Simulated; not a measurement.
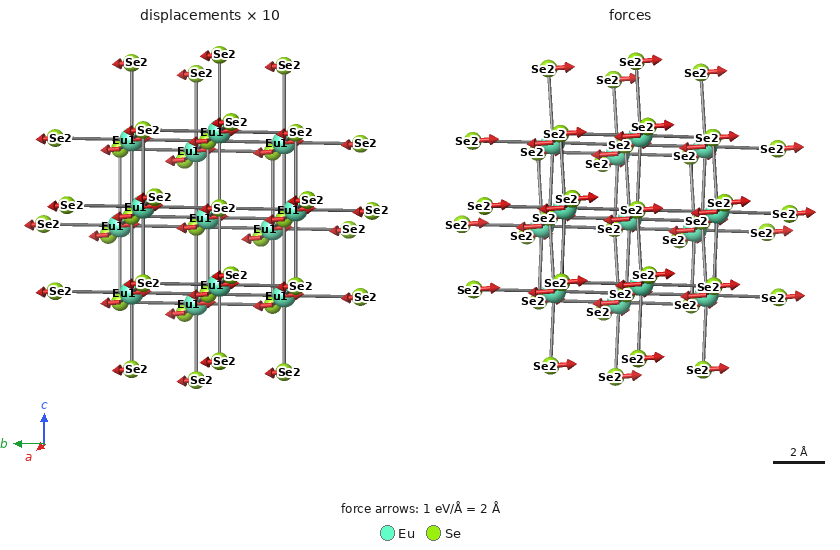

Left: a crystal of EuSe (built on the rocksalt type), with red arrows for the displacements applied to it (without the part that the change of the cell carries along). Right: the displaced structure with the computed forces. Besides, the cell is strained by +1.2 % along [2 −1 0], −0.1 % along [1 3 1], −3.2 % roughly along [0 −1 3] (volume −2.0 %). The picture is a ball-and-stick view of the conventional cell (4 times the calculation's cell), seen from a free direction. Lengths and directions refer to the drawn axes.

Theory: DFT PBE, scalar-relativistic, plane waves, PAW. Settings: plane-wave cutoff 420 eV; k-point mesh 10 × 10 × 10; occupations gaussian; smearing width 0.05 eV; collinear spin.

Question: How do the forces relate to the distortion?

Answer: Atoms are displaced by 0.09 Å relative to the cell: Eu1 0.09 Å along [−1 −2 0], Se2 0.09 Å along [1 2 0]. No relaxation follows. Energy change: +34.4 meV per atom. Pressure: 0.0 GPa before, 1.6 GPa after. The principal stresses (compression positive) are 3.8 GPa roughly along c, 1.5 GPa roughly along b, −0.4 GPa along a. The largest forces, 0.55 eV/Å, act on Eu1 and Se2; on Se2 it points along [−1 −2 0]. The forces point straight back along the displacements (cosine −1.00). The absolute magnetisation stays at 7.12 μB per cell. Some distances before and after: Eu–Se 3.054 → 2.909 to 3.202 Å. The space group (tolerance 0.01 Å) goes from Fm-3m (No. 225) to P1 (No. 1).

Limits of the set-up: 4f states are treated without a Hubbard U.

Time and hardware: of two timed runs behind this (PBE single point; inputs of 2 atoms), the shorter needed 6.4 s of wall time and the longer 1.8 min, on 2 threads of Arm Neoverse V2. Launch command: `dft run input.yaml --threads 2 --pin off --max-ram 2662MiB --backend cpu --events-out ev --progress --plain --runs-dir out`. The hosts were shared, and the program was a development build.
